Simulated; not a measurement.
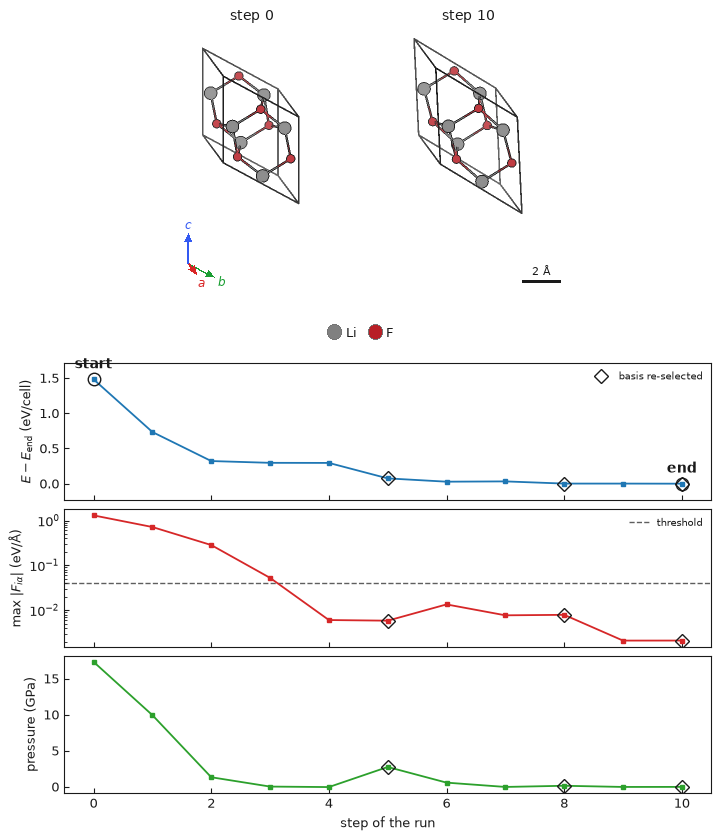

First and last geometry of a relaxation of a crystal of LiF (a generated structure, set up in Aem2) (coarse preliminary run), with the history of the run. The picture is a ball-and-stick view of the cell of the calculation, seen slightly off an axis.

These are results of an electronic-structure code, DFT PBE, scalar-relativistic, plane waves, PAW, not measurements.

Input
```yaml
crystal:
  lattice:
    - [5.35171787, 0.0, 0.0]
    - [0.0, 4.24721607, 2.37722962]
    - [0.0, -4.24721607, 2.37722962]
  atoms:
    - { symbol: Li, position: [0.34872679, 0.4091179, 0.21587494] }
    - { symbol: Li, position: [0.65127321, 0.21587494, 0.4091179] }
    - { symbol: Li, position: [0.34872679, 0.71587494, 0.9091179] }
    - { symbol: Li, position: [0.65127321, 0.9091179, 0.71587494] }
    - { symbol: Li, position: [0.84343967, 0.56272192, 0.06272192] }
    - { symbol: Li, position: [0.15656033, 0.06272192, 0.56272192] }
    - { symbol: F, position: [0.65127321, 0.28412506, 0.0908821] }
    - { symbol: F, position: [0.34872679, 0.0908821, 0.28412506] }
    - { symbol: F, position: [0.65127321, 0.5908821, 0.78412506] }
    - { symbol: F, position: [0.34872679, 0.78412506, 0.5908821] }
    - { symbol: F, position: [0.15656033, 0.43727808, 0.93727808] }
    - { symbol: F, position: [0.84343967, 0.93727808, 0.43727808] }
basis:
  ecutwfc: 420
kpoints:
  mp_grid: { grid: [4, 4, 4] }
hamiltonian:
  xc: pbe
scf:
  occupations: { method: gaussian, width: 0.1 }
  lower_state_search: "off"
output:
  forces: true
  stress: true
  eigenvalues: true
relax:
  adjacent_minimum: "off"
  f_tol: 0.04
  max_steps: 70
  cell: { stress_tol: 0.4 }
```

Command:
```bash
dft run input.yaml --threads 1 --pin off --max-ram 2560MiB --backend cpu --events-out ev --progress --plain --runs-dir out
```

> What do the curves and the structures tell?

It converged. The largest moves relative to the cell, 0.13 Å, are those of F7, F8, F9 and F10. F7 goes roughly along [3 0 1]. By element the largest moves are F 0.13 Å, Li 0.07 Å. The drawn cell changes as follows: a 5.352 → 5.598 Å (+4.6 %), b = c 4.867 → 5.429 Å (+11.5 %), α 121.5° → 126.9°; the volume changes by +22.1 %. Among the contacts that change: Li1–Li2 2.306 → 2.559 Å, Li1–F7 1.725 → 1.947 Å, Li1–F8 1.746 → 1.903 Å, Li1–F11 1.763 → 1.877 Å. Among the angles between lasting bonds that change: F8–Li6–F10 95.3° → 108.6°, Li2–F12–Li4 95.3° → 108.0°, Li1–F8–Li6 125.4° → 135.8°. The space group stays Aem2 (No. 39). Over 7 accepted moves (10 points after the start) the energy falls by 1.482 eV per cell of the calculation. The largest force component goes from 1.3 to 0.0021 eV/Å. Pressure: 17.32 GPa at the start and −0.02 GPa at the end. At 3 points the geometry stayed and the basis and grid were re-selected for the new cell (energy shift of 0.220 eV per cell of the calculation at most each time). The run took 86 s on 1 thread of Intel(R) Xeon(R) Platinum 8259CL CPU @ 2.50GHz (Skylake/Cascade Lake) (shared host), peak memory 0.45 GiB.
